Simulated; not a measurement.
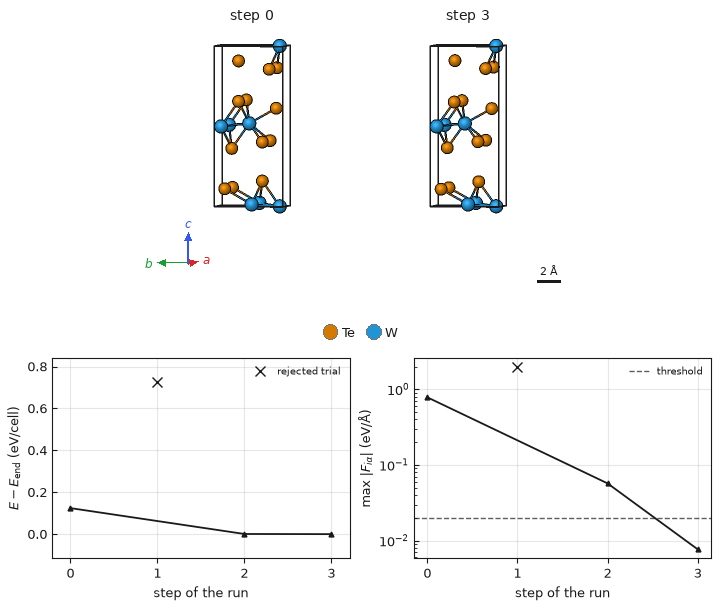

First and last geometry of a relaxation of a crystal of Te₂W (a generated structure, set up in Pmn2_1), with the history of the run. Style: ball-and-stick. Shown: the cell of the calculation, from a free direction.

All numbers below come from DFT, PBE, plane-wave PAW, default files, scalar-relativistic. (plane-wave cutoff 420 eV; k-point mesh 12 × 7 × 3; occupations fermi dirac; smearing width 0.05 eV; no spin polarisation; atoms relaxed in a fixed cell; force threshold 0.02 eV/Å; at most 60 steps)

Question: What do the curves and the structures tell?

Answer: It converged. The largest moves, 0.075 Å, are those of Te atoms. By element the largest moves are Te 0.075 Å, W 0.041 Å. The lattice vectors keep their values. Near-neighbour distances that change, for instance: Te–W 2.789 → 2.735 Å, Te–W 2.766 → 2.721 Å, Te–W 2.847 → 2.827 Å. The space group stays Pmn2_1 (No. 31). After 2 accepted moves (3 points after the start) the energy has fallen by 0.124 eV per cell of the calculation. Largest force component: 0.78 eV/Å at the start, 0.0077 eV/Å at the end. The line search rejected the trial step at point 1 of the run, counted from 0. The run took 2.5 min on 4 threads of Intel(R) Xeon(R) Platinum 8375C CPU @ 2.90GHz (Ice Lake) (shared host), peak memory 2.2 GiB.
